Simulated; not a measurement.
**Geometry relaxation, with input and output: Ti7Si16 (part 2 of 3)**

Ti7Si16 (P1, 23 atoms in the cell); DFT PBE, scalar-relativistic, plane waves, PAW, no spin polarisation; cutoff 420 eV, 2×2×2 k-mesh, Gaussian smearing of 0.1 eV. The structure was built on a prototype by a generator; it need not be a known phase. It belongs to a series of runs on one base structure; here: 1 of 8 Ti atoms taken out at random.

Geometry of the input (Å; fractional positions):
```
0.0000  0.0000  -7.1584
-1.7738  -6.7803  -3.5792
-7.0952  0.0000  -3.5792
Ti 0.2041  0.7930  0.0547
Ti 0.7023  0.7959  0.0507
Ti 0.9470  0.8009  0.5475
Ti 0.4497  0.7958  0.5515
Ti 0.0509  0.2073  0.4454
Ti 0.7984  0.2058  0.9483
Ti 0.3019  0.2087  0.9492
Si 0.4589  0.1153  0.2221
Si 0.9549  0.1260  0.2161
Si 0.2086  0.1160  0.7227
Si 0.7040  0.1161  0.7234
Si 0.7913  0.8803  0.2793
Si 0.2936  0.8811  0.2802
Si 0.5438  0.8797  0.7793
Si 0.0441  0.8813  0.7805
Si 0.6822  0.5039  0.3740
Si 0.1856  0.4997  0.3767
Si 0.4419  0.4970  0.8728
Si 0.9369  0.4940  0.8810
Si 0.5632  0.5003  0.1232
Si 0.0623  0.4992  0.1269
Si 0.3117  0.4965  0.6240
Si 0.8159  0.5024  0.6249
```

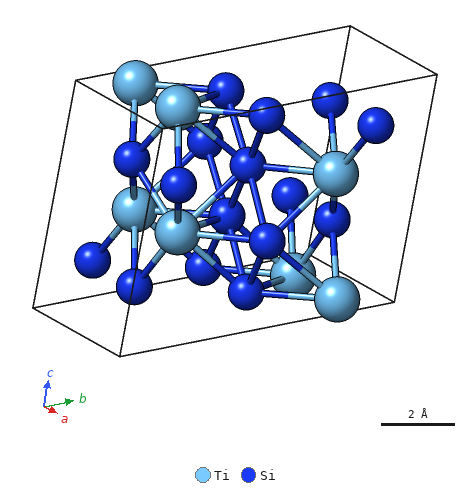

*The geometry at step 3 of the log (ball-and-stick view of the reduced cell, seen slightly off an axis).*

### Output, continued
```
--- Per-component energies (eV) ---
  E_band       = -842.004529
  E_kinetic    = 2592.539555
  E_local      = -7879.312938  (includes V_loc(G=0)·N_el)
  E_nonlocal   = 464.596266
  E_hartree    = 3426.134724
  E_xc         = -1589.234567
  E_vxc        = -1634.323235  (∫ρ·V_xc dr)
  E_paw        = -15537.725786  (= ΣΔE_a)
  E_vpaw       = -1237.774634  (= ΣTr[D̂ρ^β])
  E_aug_tail   = 0.001007  (compensation charges beyond the density's cutoff)
  E_ewald      = -9158.292764
  E_smearing   = -0.042856  (= −TS)
  E_closure    = 0.000000  (closes the sum)
  Σ components = -27681.337359   (vs F -27681.337359, Δ=0.00e0)
--- Forces (eV/Å), atoms counted from 1 ---
  atom   1  Ti    -0.00223607    -0.01259525    -0.00063635
  atom   2  Ti    -0.00581380    -0.00088963     0.00484386
  atom   3  Ti     0.01027303     0.00665606    -0.00214575
  atom   4  Ti     0.00673868     0.00410047     0.00466453
  atom   5  Ti    -0.00803581     0.00155974    -0.00326860
  atom   6  Ti     0.00982867    -0.00243163    -0.00238261
  atom   7  Ti    -0.00977541     0.00038191     0.00256136
  atom   8  Si    -0.00223947    -0.01809704     0.00950266
  atom   9  Si     0.00508961     0.00950526    -0.00719928
  atom  10  Si     0.00121047    -0.02111096     0.00355800
  atom  11  Si    -0.00267279    -0.00902644    -0.00168692
  atom  12  Si     0.00205402     0.01271163    -0.00266403
  atom  13  Si     0.00130147    -0.00152834    -0.00502875
  atom  14  Si    -0.00227164     0.00905828     0.00234109
  atom  15  Si     0.00669924    -0.00741833     0.00072229
  atom  16  Si    -0.00143071     0.00128732    -0.00644871
  atom  17  Si     0.00299280     0.00769263    -0.01855781
  atom  18  Si     0.00983101     0.01084484    -0.00852926
  atom  19  Si     0.00623599     0.01312353    -0.01756106
  atom  20  Si    -0.00918566    -0.00486397     0.00936692
  atom  21  Si    -0.00396785     0.01429827     0.01094060
  atom  22  Si    -0.01157086    -0.00828143     0.01548970
  atom  23  Si    -0.00305481    -0.00497716     0.01211821
  max |Σ_I F_I| component: 2.18e-7 eV/Å
--- Stress (GPa, compression-positive) ---
       -0.033531      -0.009626      -0.016044
       -0.009626       0.008339       0.001212
       -0.016044       0.001212      -0.021244
  P = ⅓ Tr σ = -0.0155 GPa (-0.155 kbar)
--- Band table (eV) ---
  k-point 0: bands = ["-44.8147", "-44.7558", "-44.7364", "-44.7161", "-44.7065", "-44.6951", "-44.5899", "-21.1598", "-21.1556", "-21.1177", "-21.1041", "-21.0926", "-21.0794", "-21.0690", "-21.0661", "-21.0535", "-21.0497", "-21.0437", "-21.0361", "-21.0307", "-21.0278", "-21.0246", "-20.9996", "-20.9917", "-20.9665", "-20.9534", "-20.9179", "-20.8995", "-0.5947", "1.3023", "1.5154", "1.5692", "2.1253", "2.1905", "2.5713", "2.5977", "3.3491", "3.9522", "4.0867", "4.6982", "4.9417", "5.0091", "6.0603", "6.3241", "6.9234", "7.2650", "7.4203", "7.9317", "8.0543", "8.1584", "8.3994", "8.5217", "8.6542", "8.7653", "8.8946", "8.9768", "9.2933", "9.3297", "9.4267", "9.5660", "9.6536", "9.6932", "9.7757", "9.9282", "10.0714", "10.2329", "10.4057", "10.4899", "10.5977", "10.8610", "10.9328", "11.0315", "11.1661", "11.5142", "11.6770", "12.4595", "12.6018", "12.9040", "13.0462", "13.2398", "13.4418", "13.4744", "13.5906", "13.6649", "13.6909", "13.7630", "13.8197", "13.9563", "14.0172", "14.0715", "14.1588", "14.2330", "14.3306", "14.4282", "14.4861", "14.5356", "14.5880"]
  k-point 1: bands = ["-44.8147", "-44.7558", "-44.7364", "-44.7161", "-44.7065", "-44.6951", "-44.5899", "-21.1581", "-21.1557", "-21.1175", "-21.1041", "-21.0944", "-21.0806", "-21.0688", "-21.0662", "-21.0537", "-21.0474", "-21.0430", "-21.0362", "-21.0304", "-21.0292", "-21.0250", "-20.9994", "-20.9919", "-20.9664", "-20.9536", "-20.9179", "-20.8994", "-0.1360", "0.4145", "1.1423", "1.4826", "2.0783", "2.2091", "2.5446", "3.6126", "3.8018", "4.3828", "4.5203", "4.5928", "4.8319", "4.9148", "5.4248", "6.5365", "6.6668", "7.2431", "7.3695", "7.4197", "7.6169", "7.9974", "8.2379", "8.2687", "8.3219", "8.6931", "8.8208", "9.0500", "9.2427", "9.3860", "9.4330", "9.5059", "9.7081", "9.8812", "9.9601", "10.2098", "10.2673", "10.3647", "10.4176", "10.5151", "10.6424", "10.8932", "11.0304", "11.2074", "11.3887", "11.6738", "12.0822", "12.4279", "12.5756", "12.6577", "13.0654", "13.1882", "13.3190", "13.3851", "13.5052", "13.6185", "13.6329", "13.7403", "13.7682", "13.9040", "13.9207", "13.9560", "14.1036", "14.2764", "14.4418", "14.4942", "14.6268", "14.7564", "14.8377"]
  k-point 2: bands = ["-44.8147", "-44.7558", "-44.7364", "-44.7161", "-44.7066", "-44.6951", "-44.5899", "-21.1597", "-21.1554", "-21.1167", "-21.1039", "-21.0925", "-21.0794", "-21.0686", "-21.0661", "-21.0533", "-21.0491", "-21.0440", "-21.0359", "-21.0302", "-21.0284", "-21.0244", "-21.0003", "-20.9921", "-20.9675", "-20.9533", "-20.9185", "-20.8997", "-0.2440", "0.6955", "1.2380", "1.3524", "1.7793", "2.4458", "2.7329", "3.2754", "3.4321", "3.8849", "4.1561", "5.1425", "5.1979", "5.6149", "5.9309", "6.5928", "6.7057", "6.8916", "7.1331", "7.3069", "7.6863", "8.0453", "8.1526", "8.3848", "8.4976", "8.6339", "8.7079", "8.8247", "8.8892", "9.3048", "9.3812", "9.6161", "9.7782", "9.8349", "9.9007", "10.0611", "10.2636", "10.4748", "10.5495", "10.6098", "10.6331", "10.8102", "10.9082", "11.0703", "11.4849", "11.6395", "11.8097", "12.2681", "12.6471", "12.8063", "12.9979", "13.0660", "13.1486", "13.2966", "13.3948", "13.5085", "13.6607", "13.6914", "13.8009", "13.8874", "13.9380", "13.9887", "14.1712", "14.3242", "14.4056", "14.4772", "14.6771", "14.8193", "14.9015"]
  k-point 3: bands = ["-44.8147", "-44.7558", "-44.7364", "-44.7161", "-44.7066", "-44.6951", "-44.5899", "-21.1579", "-21.1556", "-21.1167", "-21.1041", "-21.0942", "-21.0806", "-21.0685", "-21.0663", "-21.0531", "-21.0471", "-21.0433", "-21.0358", "-21.0309", "-21.0291", "-21.0246", "-21.0000", "-20.9923", "-20.9673", "-20.9536", "-20.9185", "-20.8997", "-0.0579", "0.8115", "0.8710", "1.2904", "1.3482", "2.6843", "2.8327", "3.2851", "3.4681", "4.5691", "4.8672", "4.9505", "5.1549", "5.2156", "6.0091", "6.2176", "6.5675", "6.6756", "6.8991", "7.3650", "7.6095", "7.9321", "8.0789", "8.1600", "8.3645", "8.7112", "8.7707", "8.8164", "8.9672", "9.0437", "9.2180", "9.2686", "9.4003", "9.7083", "9.9446", "10.1273", "10.3216", "10.4301", "10.5063", "10.8214", "11.0986", "11.4394", "11.5002", "11.7810", "11.8772", "11.9306", "12.1236", "12.2789", "12.4952", "12.8873", "12.9278", "13.0711", "13.2495", "13.3221", "13.4940", "13.5593", "13.6962", "13.7236", "13.8630", "13.9206", "13.9749", "14.0580", "14.2347", "14.3132", "14.4158", "14.4841", "14.6433", "14.7426", "14.8319"]
--- Relaxed structure (4 steps of the walk, 4 accepted, 1 SCFs on fresh bases) ---
  F+E_penalty+E_count = -27681.33735916 eV   max|allowed force component| = 2.111e-2 eV/Å   (the final SCF, on the basis selected at the relaxed cell)
  cell:  # Å, volume = 339.4494 Å³
    - [-0.024147175205589337, -0.01035804584969142, -7.118623998893277]
    - [-1.7750756545018693, -6.7429552061742175, -3.5751064168043536]
    - [-7.0877636570322196, 0.0010163677092451268, -3.583245889291277]
  atoms:
    - { symbol: Ti, position: [0.20523016935873467, 0.7901191634741169, 0.052804202715575836] }
    - { symbol: Ti, position: [0.7002872858342964, 0.7920689322581451, 0.05313514175257657] }
    - { symbol: Ti, position: [0.9574748974673533, 0.7947503068706387, 0.5513829970487415] }
    - { symbol: Ti, position: [0.44822755226702404, 0.7929943412261883, 0.5484443423159645] }
    - { symbol: Ti, position: [0.04767489344237069, 0.20391262766410975, 0.45064652304883523] }
    - { symbol: Ti, position: [0.8027279168850125, 0.19993140181829222, 0.9495352106514854] }
    - { symbol: Ti, position: [0.29841736262811025, 0.20130298162062765, 0.9506861638688604] }
    - { symbol: Si, position: [0.456044466064131, 0.12978959921682715, 0.23195558120108603] }
    - { symbol: Si, position: [0.9310125833531252, 0.12948780481491548, 0.23379426896768726] }
    - { symbol: Si, position: [0.22106752711883093, 0.12665574728039716, 0.7039483226802151] }
    - { symbol: Si, position: [0.6995356845456503, 0.12403931183239258, 0.7074838156492324] }
    - { symbol: Si, position: [0.7919021057066362, 0.8836698282041479, 0.2833327930795038] }
    - { symbol: Si, position: [0.2890931810503302, 0.8974186004340006, 0.27300583664613387] }
    - { symbol: Si, position: [0.5460788162395904, 0.8814777823688209, 0.7752362354979213] }
    - { symbol: Si, position: [0.04065535309818069, 0.8896956110596641, 0.7810720841952398] }
    - { symbol: Si, position: [0.6873764443214975, 0.4896468661551821, 0.3763670004173789] }
    - { symbol: Si, position: [0.19465937848798265, 0.48825146777943057, 0.37694503450438743] }
    - { symbol: Si, position: [0.43882490210267777, 0.499490595386889, 0.8755468238348555] }
    - { symbol: Si, position: [0.9400061370827986, 0.4971594494510851, 0.8753785389704903] }
    - { symbol: Si, position: [0.5644836605210309, 0.49160675880353827, 0.12778013002161345] }
    - { symbol: Si, position: [0.06149651611915907, 0.5024317717121671, 0.12568103066601768] }
    - { symbol: Si, position: [0.31867059459874525, 0.48871966722298793, 0.6251784636862001] }
    - { symbol: Si, position: [0.8120109753067323, 0.5015928168454377, 0.6250570812799982] }
```

### Trajectory as extended XYZ (Å, eV, eV/Å), 5 frames, from step=1 to step=5
```
23
Lattice="0.0000 0.0000 -7.1584 -1.7738 -6.7803 -3.5792 -7.0952 0.0000 -3.5792" Properties=species:S:1:pos:R:3:forces:R:3 step=1 energy=-27680.87439 pressure_GPa=-0.64
Ti   -1.7950   -5.3770   -4.4951    0.2367   0.1516   0.2168
Ti   -1.7718   -5.3964   -8.0576   -0.0490   0.3173   0.2193
Ti   -5.3049   -5.4301  -11.6048   -0.2239   0.1469  -0.4961
Ti   -5.3243   -5.3956   -8.0410    0.2010  -0.0410   0.1522
Ti   -3.5280   -1.4054   -2.7007   -0.4797   0.1972   0.2218
Ti   -7.0935   -1.3957   -9.8460   -0.1532   0.2640  -0.1674
Ti   -7.1051   -1.4149   -6.3054    0.1935   0.4216   0.4738
Si   -1.7806   -0.7820   -4.4928   -0.5557  -0.4005  -0.4302
Si   -1.7565   -0.8543   -8.0598   -0.6276   0.2164   0.5923
Si   -5.3335   -0.7865   -4.4952    0.5733  -0.3177  -0.3262
Si   -5.3387   -0.7875   -8.0443    0.8195  -0.2040   0.2577
Si   -3.5430   -5.9687   -9.8150   -0.1113  -0.4252  -0.4363
Si   -3.5512   -5.9740   -6.2581    0.1925  -0.4233   0.0232
Si   -7.0897   -5.9645   -9.8303   -0.0432  -0.2642  -0.1542
Si   -7.1008   -5.9752   -6.2637   -0.0852  -0.0355  -0.0114
Si   -3.5477   -3.4164   -8.0258    0.0185   0.5186  -0.0787
Si   -3.5592   -3.3884   -4.4654    0.2233   0.4008  -0.0643
Si   -7.0744   -3.3701   -8.0661   -0.1921  -0.3431   0.0013
Si   -7.1272   -3.3495  -11.6281    0.2864  -0.3325  -0.1558
Si   -1.7618   -3.3925   -6.2636   -0.2211   0.2617   0.1273
Si   -1.7857   -3.3848   -2.6867    0.0466  -0.2588  -0.1166
Si   -5.3079   -3.3667   -6.2416   -0.0173   0.1450  -0.1316
Si   -5.3248   -3.4062   -9.8752   -0.0318   0.0047   0.2831
23
Lattice="-0.0186 -0.0192 -7.1173 -1.7762 -6.6923 -3.5815 -7.1068 -0.0018 -3.5771" Properties=species:S:1:pos:R:3:forces:R:3 step=2 energy=-27681.28993 pressure_GPa=0.48
Ti   -1.7862   -5.3184   -4.4839    0.0623   0.3014   0.0889
Ti   -1.8085   -5.3319   -8.0168    0.1279   0.1368   0.0151
Ti   -5.3400   -5.3466  -11.6456   -0.0495   0.0331   0.1607
Ti   -5.3060   -5.3363   -7.9928   -0.0767   0.2139  -0.0050
Ti   -3.5808   -1.3681   -2.6703    0.2044   0.0826  -0.2076
Ti   -7.1047   -1.3554   -9.8325   -0.2188   0.0067   0.0800
Ti   -7.1357   -1.3420   -6.2381    0.2765  -0.1064  -0.1024
Si   -1.8735   -0.8763   -4.5235   -0.0618  -0.0924  -0.0984
Si   -1.8976   -0.9096   -7.9440   -0.0426   0.1635   0.2235
Si   -5.2433   -0.8410   -4.5274    0.0176  -0.0830  -0.1874
Si   -5.2749   -0.8466   -7.9726   -0.0258  -0.0030   0.2678
Si   -3.6054   -5.9334   -9.8093    0.0648  -0.0773  -0.1866
Si   -3.5431   -5.9993   -6.2488    0.0008  -0.0295   0.0435
Si   -7.0723   -5.9045   -9.8224   -0.0948  -0.0343  -0.0266
Si   -7.1191   -5.9420   -6.2693   -0.1444   0.0871  -0.0278
Si   -3.5569   -3.2909   -7.9975   -0.0370  -0.0489   0.0985
Si   -3.5569   -3.2727   -4.4665    0.1222  -0.0255  -0.1676
Si   -7.1101   -3.3458   -8.0383   -0.0371  -0.0952  -0.0410
Si   -7.1317   -3.3506  -11.5971    0.1023  -0.0139  -0.0806
Si   -1.7843   -3.2982   -6.2389   -0.1203  -0.0586   0.1109
Si   -1.7875   -3.3448   -2.6878   -0.0032  -0.2004  -0.0140
Si   -5.3131   -3.2559   -6.2498   -0.0071  -0.0787  -0.0456
Si   -5.3484   -3.3738   -9.8210   -0.0597  -0.0775   0.1015
23
Lattice="-0.0256 -0.0037 -7.1196 -1.7685 -6.7556 -3.5697 -7.0777 0.0091 -3.5852" Properties=species:S:1:pos:R:3:forces:R:3 step=3 energy=-27681.33302 pressure_GPa=-0.06
Ti   -1.7771   -5.3282   -4.4692   -0.0031  -0.1198  -0.0297
Ti   -1.7977   -5.3466   -8.0017    0.0153  -0.0520  -0.0117
Ti   -5.3327   -5.3674  -11.6310    0.0243   0.0103  -0.0073
Ti   -5.2910   -5.3535   -7.9875   -0.0340   0.0208   0.0131
Ti   -3.5535   -1.3776   -2.6849    0.0199   0.0582   0.0037
Ti   -7.0939   -1.3530   -9.8333    0.0214   0.0797  -0.0087
Ti   -7.0948   -1.3618   -6.2530    0.0271   0.1063   0.0155
Si   -1.8829   -0.8732   -4.5441   -0.0094  -0.0422   0.0362
Si   -1.9084   -0.8807   -7.9293    0.0024   0.0356   0.0007
Si   -5.2131   -0.8447   -4.5503    0.0000  -0.0322  -0.0073
Si   -5.2434   -0.8325   -7.9640   -0.0376   0.0115   0.0460
Si   -3.5892   -5.9739   -9.8072    0.0196   0.0114  -0.0479
Si   -3.5268   -6.0660   -6.2374    0.0191   0.0047  -0.0160
Si   -7.0582   -5.9504   -9.8136   -0.0330  -0.0099  -0.0051
Si   -7.1020   -6.0029   -6.2655   -0.0220  -0.0155   0.0063
Si   -3.5476   -3.2983   -7.9937    0.0127  -0.0512   0.0187
Si   -3.5388   -3.2945   -4.4757    0.0238  -0.0096  -0.0584
Si   -7.0897   -3.3707   -8.0463    0.0045   0.0228  -0.0053
Si   -7.0977   -3.3570  -11.6043   -0.0061   0.0168  -0.0311
Si   -1.7890   -3.3189   -6.2318   -0.0195  -0.0223   0.0179
Si   -1.7798   -3.3942   -2.6814   -0.0036   0.0228   0.0156
Si   -5.2946   -3.2929   -6.2562   -0.0150  -0.0420   0.0362
Si   -5.3317   -3.3884   -9.8129   -0.0067  -0.0042   0.0188
23
Lattice="-0.0241 -0.0104 -7.1186 -1.7751 -6.7430 -3.5751 -7.0878 0.0010 -3.5832" Properties=species:S:1:pos:R:3:forces:R:3 step=4 energy=-27681.33806 pressure_GPa=-0.01
Ti   -1.7817   -5.3298   -4.4749   -0.0022  -0.0126  -0.0006
Ti   -1.7995   -5.3481   -8.0072   -0.0058  -0.0009   0.0049
Ti   -5.3419   -5.3683  -11.6330    0.0103   0.0066  -0.0021
Ti   -5.3057   -5.3512   -7.9910    0.0067   0.0041   0.0047
Ti   -3.5572   -1.3750   -2.6832   -0.0080   0.0016  -0.0033
Ti   -7.1044   -1.3555   -9.8315    0.0098  -0.0024  -0.0024
Ti   -7.1028   -1.3595   -6.2505   -0.0098   0.0004   0.0026
Si   -1.8854   -0.8797   -4.5416   -0.0022  -0.0180   0.0094
Si   -1.9094   -0.8825   -7.9282    0.0051   0.0095  -0.0072
Si   -5.2196   -0.8556   -4.5489    0.0012  -0.0210   0.0035
Si   -5.2515   -0.8429   -7.9583   -0.0027  -0.0090  -0.0017
Si   -3.5959   -5.9665   -9.8117    0.0020   0.0126  -0.0026
Si   -3.5350   -6.0540   -6.2446    0.0013  -0.0016  -0.0050
Si   -7.0726   -5.9486   -9.8166   -0.0023   0.0090   0.0024
Si   -7.1163   -5.9988   -6.2689    0.0067  -0.0075   0.0007
Si   -3.5534   -3.3084   -7.9923   -0.0014   0.0013  -0.0064
Si   -3.5431   -3.2939   -4.4819    0.0030   0.0077  -0.0186
Si   -7.1029   -3.3717   -8.0469    0.0098   0.0109  -0.0085
Si   -7.1097   -3.3612  -11.6056    0.0062   0.0131  -0.0176
Si   -1.7919   -3.3206   -6.2338   -0.0092  -0.0048   0.0094
Si   -1.7841   -3.3884   -2.6844   -0.0039   0.0143   0.0109
Si   -5.3063   -3.2981   -6.2559   -0.0116  -0.0083   0.0155
Si   -5.3402   -3.3900   -9.8134   -0.0031  -0.0050   0.0121
23
Lattice="-0.0241 -0.0104 -7.1186 -1.7751 -6.7430 -3.5751 -7.0878 0.0010 -3.5832" Properties=species:S:1:pos:R:3:forces:R:3 step=5 energy=-27681.33736 pressure_GPa=-0.02
Ti   -1.7817   -5.3298   -4.4749   -0.0022  -0.0126  -0.0006
Ti   -1.7995   -5.3481   -8.0072   -0.0058  -0.0009   0.0048
Ti   -5.3419   -5.3683  -11.6330    0.0103   0.0067  -0.0021
Ti   -5.3057   -5.3512   -7.9910    0.0067   0.0041   0.0047
Ti   -3.5572   -1.3750   -2.6832   -0.0080   0.0016  -0.0033
Ti   -7.1044   -1.3555   -9.8315    0.0098  -0.0024  -0.0024
Ti   -7.1028   -1.3595   -6.2505   -0.0098   0.0004   0.0026
Si   -1.8854   -0.8797   -4.5416   -0.0022  -0.0181   0.0095
Si   -1.9094   -0.8825   -7.9282    0.0051   0.0095  -0.0072
Si   -5.2196   -0.8556   -4.5489    0.0012  -0.0211   0.0036
Si   -5.2515   -0.8429   -7.9583   -0.0027  -0.0090  -0.0017
Si   -3.5959   -5.9665   -9.8117    0.0021   0.0127  -0.0027
Si   -3.5350   -6.0540   -6.2446    0.0013  -0.0015  -0.0050
Si   -7.0726   -5.9486   -9.8166   -0.0023   0.0091   0.0023
Si   -7.1163   -5.9988   -6.2689    0.0067  -0.0074   0.0007
Si   -3.5534   -3.3084   -7.9923   -0.0014   0.0013  -0.0064
Si   -3.5431   -3.2939   -4.4819    0.0030   0.0077  -0.0186
Si   -7.1029   -3.3717   -8.0469    0.0098   0.0108  -0.0085
Si   -7.1097   -3.3612  -11.6056    0.0062   0.0131  -0.0176
Si   -1.7919   -3.3206   -6.2338   -0.0092  -0.0049   0.0094
Si   -1.7841   -3.3884   -2.6844   -0.0040   0.0143   0.0109
Si   -5.3063   -3.2981   -6.2559   -0.0116  -0.0083   0.0155
Si   -5.3402   -3.3900   -9.8134   -0.0031  -0.0050   0.0121
```

Timing: the PBE cell relaxation behind this (23 atoms in its input) took 36 s on 4 threads of Arm Neoverse V1, with a peak memory of 0.88 GiB. The command was `dft run input.yaml --threads 4 --pin off --max-ram 9216MiB --backend cpu --events-out ev --progress --plain --runs-dir out`. The host was shared, so the time is rough. The program was a development build.
